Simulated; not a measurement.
## C: a changed input and its effect

System: C (P4/mmm, 1 atom in the cell).
Method of run A: DFT PBE, scalar-relativistic, plane waves, PAW, spin-polarised.

The structure was made by a generator, so it may or may not be a known phase. Text and figures count atoms from 1; the logs count them from 0 in places.

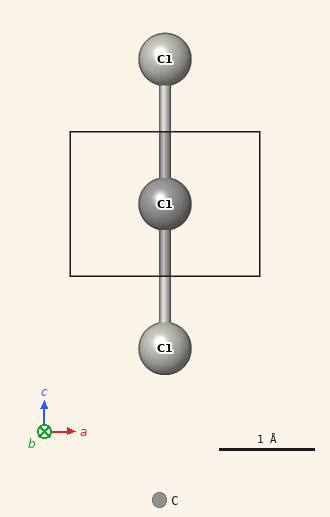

Figure 1. The structure (ball-and-stick view of the cell of the calculation, along the b axis; neighbours outside the cell are drawn fainter; atoms are numbered from 1 in the order of the input). An atom can appear more than once, as a periodic image. Near neighbours in the periodic cell (some may lie outside the picture): C has 2 C at 1.52 Å.

**Input file, run A**
```yaml
crystal:
  lattice:
    - [1.9968944, 0.0, 0.0]
    - [0.0, 1.9968944, 0.0]
    - [0.0, 0.0, 1.5216893]
  atoms:
    - { symbol: C, position: [0.5, 0.5, 0.5], spin: 1.0 }
basis:
  ecutwfc: 420
kpoints:
  mp_grid: { grid: [8, 8, 10] }
hamiltonian:
  xc: pbe
scf:
  occupations: { method: gaussian, width: 0.1 }
  lower_state_search: "off"
output:
  forces: true
  stress: true
  eigenvalues: true
  populations: true
magnetization:
  spin_polarized: true
```

Command:
```bash
dft run input.yaml --threads 1 --pin off --max-ram 2560MiB --backend cpu --events-out ev --progress --plain --runs-dir out
```

Hardware: 1 thread of Intel Xeon @ 2.50GHz (Skylake/Cascade Lake), 189 GiB of memory available, shared host.

**Output, shortened to warnings, some set-up lines, iterations and results (run A)**
```
WARN: the starting moments were not kept: the SCF closed with an absolute magnetisation of 2.4e-7 μB, where they sum to 1 μB in size (1 site). That is at most 0.1 of that sum. Measured as dr2_m measures the in/out step, that magnetisation stands 5.0e-14 eV from none, at or under the dr2_threshold of 1.0e-7 eV: it is no larger than a step whose dr2_m would equal this threshold. The system may hold …
Basis set: ecut = 420 eV, 121 PW (Γ), exchange–correlation on 30×30×24 points (8 copies of the dense FFT grid, shifted against one another)
Symmetry: 16 space group operations
k-points: 90 of 640
Initial density: superposition of atomic densities (chi_scale 0.1, normalization cell)
[...]
SCF iter   1: F=—  HF=-247.851160 eV  |F-HF|=—  |Δ(HF+E_count)|=         —  Δρ=9.31e-2 (↑7.23e-2 ↓9.31e-2)  dr2=2.20e-1  dr2_m=3.00e-1  M=0.213 μB ∫|m|=0.213 μB  β_m=0.30  …
SCF iter   2: F=—  HF=-247.949511 eV  |F-HF|=—  |Δ(HF+E_count)|=   9.84e-2  Δρ=6.80e-2 (↑5.54e-2 ↓6.80e-2)  dr2=8.79e-2  dr2_m=1.77e-1  M=0.163 μB ∫|m|=0.163 μB  β_m=0.30  …
SCF iter   3: F=—  HF=-248.013697 eV  |F-HF|=—  |Δ(HF+E_count)|=   6.42e-2  Δρ=4.46e-2 (↑4.46e-2 ↓4.31e-2)  dr2=9.00e-4  dr2_m=1.06e-1  M=0.119 μB ∫|m|=0.119 μB  β_m=0.30  …
SCF iter   4: F=—  HF=-248.059513 eV  |F-HF|=—  |Δ(HF+E_count)|=   4.58e-2  Δρ=3.16e-2 (↑3.16e-2 ↓3.13e-2)  dr2=2.30e-4  dr2_m=5.49e-2  M=0.111 μB ∫|m|=0.111 μB  β_m=0.30  …
SCF iter   5: F=—  HF=-248.083691 eV  |F-HF|=—  |Δ(HF+E_count)|=   2.42e-2  Δρ=2.41e-2 (↑2.41e-2 ↓2.41e-2)  dr2=1.10e-6  dr2_m=3.24e-2  M=0.090 μB ∫|m|=0.090 μB  β_m=0.30  …
[... 5 lines ...]
SCF iter  11: F=-248.117665 eV  HF=-248.117665 eV  |F-HF|=7.60e-8  |Δ(HF+E_count)|=   8.05e-6  Δρ=4.15e-5 (↑3.83e-5 ↓4.15e-5)  dr2=6.37e-8  dr2_m=6.77e-8  M=0.000 μB …
SCF iter  12: F=-248.117665 eV  HF=-248.117665 eV  |F-HF|=6.28e-9  |Δ(HF+E_count)|=   9.89e-8  Δρ=1.27e-5 (↑1.14e-5 ↓1.27e-5)  dr2=3.38e-10  dr2_m=7.99e-9  M=-0.000 μB …
SCF iter  13: F=-248.117665 eV  HF=-248.117665 eV  |F-HF|=9.64e-11  |Δ(HF+E_count)|=   1.01e-8  Δρ=1.65e-6 (↑1.65e-6 ↓1.30e-6)  dr2=1.87e-11  dr2_m=1.15e-10  M=-0.000 μB …
SCF iter  14: F=-248.117665 eV  HF=-248.117665 eV  |F-HF|=3.41e-13  |Δ(HF+E_count)|=  1.50e-10  Δρ=6.01e-8 (↑6.01e-8 ↓5.41e-8)  dr2=2.44e-14  dr2_m=1.68e-13  M=0.000 μB …
SCF 1 converged in 14 iterations: F = -248.117665 eV  dr2 = 2.44e-14
SCF converged after 14 iterations
Magnetization: 0.0000 μB (2.0000 up, 2.0000 down)
Absolute magnetization: 0.0000 μB (∫|ρ↑−ρ↓|, with the PAW one-centre terms)
Spin contamination: 0.0000 ħ² per cell (⟨S²⟩ above its minimum at these occupations)
Per-site moments (μB) at R_I (Å): [(1.3171864582073644e-7, 0.6276968362500001)]
Free energy (F): -248.117665 eV
Harris-Foulkes:  -248.117665 eV  (|F-HF|=3.41e-13)
Internal energy: -248.115203 eV  (E = F + TS)
E sigma→0 (E₀):  -248.116434 eV
Entropy (-TS):   -0.002462 eV (-2.462 meV/atom)
Fermi energy:    12.720233 eV
--- Per-component energies (eV) ---
  E_band       = 17.043771
  E_kinetic    = 86.796030
  E_local      = -50.463645  (includes V_loc(G=0)·N_el)
  E_nonlocal   = 27.061014
  E_hartree    = 9.099844
  E_xc         = -47.483241
  E_vxc        = -58.885492  (∫ρ·V_xc dr)
  E_paw        = -98.437411  (= ΣΔE_a)
  E_vpaw       = -5.663832  (= ΣTr[D̂ρ^β])
  E_aug_tail   = 0.000006  (compensation charges beyond the density's cutoff)
  E_ewald      = -174.687799
  E_smearing   = -0.002462  (= −TS)
  E_closure    = 0.000000  (closes the sum)
  Σ components = -248.117665   (vs F -248.117665, Δ=0.00e0)
--- Forces (eV/Å), atoms counted from 1 ---
  atom   1  C      0.00000000     0.00000000     0.00000000
  max |Σ_I F_I| component: 0.00e0 eV/Å
--- Stress (GPa, compression-positive) ---
       -6.057264       0.000000       0.000000
        0.000000      -6.057264       0.000000
        0.000000       0.000000      12.290402
  P = ⅓ Tr σ = 0.0586 GPa (0.586 kbar)
--- Löwdin populations: 1 site ---
  site symbol       q [e]    m [muB]
     0      C      3.9796     0.0000
  spilling = 0.005105 (of n_electrons = 4.000000)
```

The input of run B differs as follows (lines with − go, lines with + come):
```diff
-    - { symbol: C, position: [0.5, 0.5, 0.5], spin: 1.0 }
+    - { symbol: C, position: [0.5, 0.5, 0.5] }
-  populations: true
-magnetization:
-  spin_polarized: true
```

What does this change do to the results?

The energy is the same within 0.01 meV per atom. The SCF takes 6 iterations against 14. The two runs start from different initial densities, which also moves the count.

**Output, shortened to warnings, some set-up lines, iterations and results (run B)**
```
Basis set: ecut = 420 eV, 121 PW (Γ), exchange–correlation on 30×30×24 points (8 copies of the dense FFT grid, shifted against one another)
Symmetry: 16 space group operations
k-points: 90 of 640
Initial density: superposition of atomic densities (neutral atoms: chi_scale 0, normalization atom), corrected by the library's trained network
[...]
SCF iter   1: F=—  HF=-248.119479 eV  |F-HF|=—  |Δ(HF+E_count)|=         —  Δρ=1.51e-2  dr2=7.34e-3  ethr=1.77e-3  ⟨swp⟩=4.9  Hψ=4265  notcnv=0
SCF iter   2: F=—  HF=-248.117722 eV  |F-HF|=—  |Δ(HF+E_count)|=   1.76e-3  Δρ=6.07e-3  dr2=9.97e-4  ethr=1.84e-4  ⟨swp⟩=1.0  Hψ=1260  notcnv=0
SCF iter   3: F=—  HF=-248.117659 eV  |F-HF|=—  |Δ(HF+E_count)|=   6.33e-5  Δρ=8.58e-4  dr2=1.26e-5  ethr=2.49e-5  ⟨swp⟩=1.8  Hψ=646  notcnv=0
SCF iter   4: F=—  HF=-248.117665 eV  |F-HF|=—  |Δ(HF+E_count)|=   6.15e-6  Δρ=7.11e-5  dr2=1.54e-7  ethr=3.16e-7  ⟨swp⟩=1.7  Hψ=612  notcnv=0
SCF iter   5: F=-248.117665 eV  HF=-248.117665 eV  |F-HF|=1.20e-10  |Δ(HF+E_count)|=   6.06e-8  Δρ=4.94e-6  dr2=7.22e-10  ethr=3.85e-9  ⟨swp⟩=1.4  Hψ=574  notcnv=0
SCF iter   6: F=-248.117665 eV  HF=-248.117665 eV  |F-HF|=1.62e-12  |Δ(HF+E_count)|=  3.56e-11  Δρ=2.70e-7  dr2=9.93e-13  ethr=1.80e-11  ⟨swp⟩=1.6  Hψ=1693  notcnv=0
SCF 1 converged in 6 iterations: F = -248.117665 eV  dr2 = 9.93e-13
SCF converged after 6 iterations
Free energy (F): -248.117665 eV
Harris-Foulkes:  -248.117665 eV  (|F-HF|=1.62e-12)
Internal energy: -248.115203 eV  (E = F + TS)
E sigma→0 (E₀):  -248.116434 eV
Entropy (-TS):   -0.002462 eV (-2.462 meV/atom)
Fermi energy:    12.720233 eV
--- Per-component energies (eV) ---
  E_band       = 17.043771
  E_kinetic    = 86.796030
  E_local      = -50.463645  (includes V_loc(G=0)·N_el)
  E_nonlocal   = 27.061014
  E_hartree    = 9.099844
  E_xc         = -47.483242
  E_vxc        = -58.885492  (∫ρ·V_xc dr)
  E_paw        = -98.437411  (= ΣΔE_a)
  E_vpaw       = -5.663831  (= ΣTr[D̂ρ^β])
  E_aug_tail   = 0.000006  (compensation charges beyond the density's cutoff)
  E_ewald      = -174.687799
  E_smearing   = -0.002462  (= −TS)
  E_closure    = 0.000000  (closes the sum)
  Σ components = -248.117665   (vs F -248.117665, Δ=0.00e0)
--- Forces (eV/Å), atoms counted from 1 ---
  atom   1  C      0.00000000     0.00000000     0.00000000
  max |Σ_I F_I| component: 1.38e-30 eV/Å
--- Stress (GPa, compression-positive) ---
       -6.057278       0.000000       0.000000
        0.000000      -6.057278       0.000000
        0.000000       0.000000      12.290435
  P = ⅓ Tr σ = 0.0586 GPa (0.586 kbar)
```

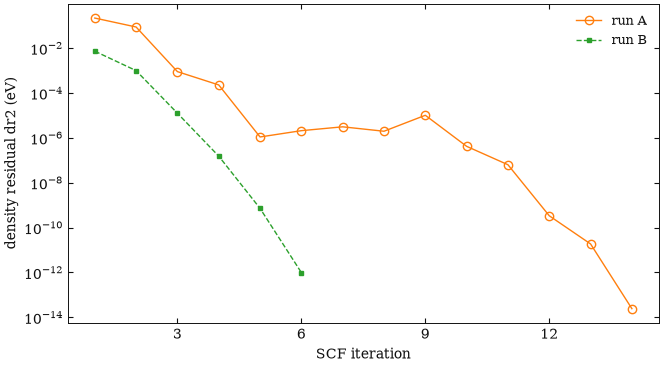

Figure 2. Convergence of the two runs: density residual dr2 against the SCF iteration. Run A takes 14 iterations in all, and run B takes 6.

**The two runs side by side**

```csv
quantity,run A,run B
outcome,converged,converged
free energy per atom (eV),−248.1177,−248.1177
"energy per atom, smearing taken to zero (eV)",−248.1164,−248.1164
gap on the mesh (eV),0.00,0.00
net moment of the cell (μB),0.00,–
absolute moment of the cell (μB),0.00,–
pressure (GPa),0.06,0.06
largest force (eV/Å),0.000,0.000
SCF iterations,14,6
irreducible k-points,90,90
plane waves at Γ,121,121
wall time (shared host),4.1 s,0.85 s
```

For run A: Warnings: starting moments were lost or changed.
